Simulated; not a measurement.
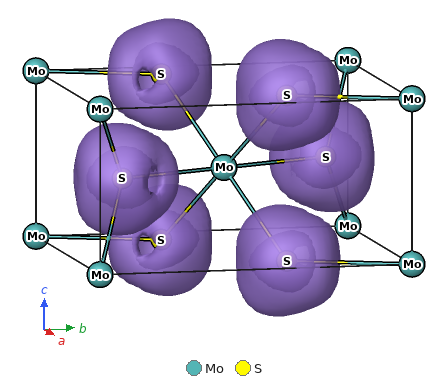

Figure. MoS2. Isosurface of the ELF at 0.75 (purple), seen slightly off an axis. Only the valence region is drawn (cores and ρ < 0.01 e/Å³ removed). Sticks mark near contacts.

Space group Pnnm; a cell that goes back to a database of computed crystals (as listed there, or changed since), not necessarily the ambient phase; started from the MgF2-58 prototype, which need not be the ambient phase; computed without spin polarisation.

Method: DFT, PBEsol, plane waves, PAW.

Core electrons are frozen (PAW), and the valence fields are smoothed inside the atomic spheres.

Input file:

```
crystal:
  lattice:
    - [5.51435212, 0.0, 0.0]
    - [0.0, 5.62238128, 0.0]
    - [0.0, 0.0, 3.6718967]
  atoms:
    - { symbol: Mo, position: [0.5, 0.5, 0.5] }
    - { symbol: Mo, position: [0.0, 0.0, 0.0] }
    - { symbol: S, position: [0.785832, 0.179816, 0.5] }
    - { symbol: S, position: [0.214168, 0.820184, 0.5] }
    - { symbol: S, position: [0.285832, 0.320184, 0.0] }
    - { symbol: S, position: [0.714168, 0.679816, 0.0] }
kpoints:
  mp_grid: { grid: [4, 4, 6] }
hamiltonian:
  xc: pbesol
scf:
  occupations: { method: fermi_dirac, width: 0.03 }
relax:
  f_tol: 0.01
  cell: {}
  max_steps: 120
output:
  write_density: true
  write_potential: true
  elf: true
  volumetric_format: npy
```

Command:

```sh
dft run input.yaml --threads 2 --pin off --max-ram 29491MiB --backend cpu --events-out ev --progress --plain --runs-dir out
```

Below, planes, directions and counts refer to the conventional cell (a = 5.17 Å, b = 5.95 Å, c = 3.10 Å, α = 90.00°, β = 90.00°, γ = 90.00°).

The fields are those of the relaxed geometry.

Q: Describe the localisation domains.

A: The ELF exceeds this value in four regions wrapped around S (the valence shell of each), counted in one cell of 6 atoms. Regions shared between cells count once. Along the contacts the grid gives the following. Mo–S (2.36 Å): the ELF peaks at about 0.90 in the valence shell of S, 0.8 Å from its nucleus, and is about 0.35 at the midpoint.

Time and hardware: the PBEsol relaxation behind this (6 atoms in its input) took 47 s of wall time on 2 threads of AMD EPYC 7R13 (Zen 3), with a peak memory of 0.47 GiB. The host was shared, so the time is rough. The program was a development build.
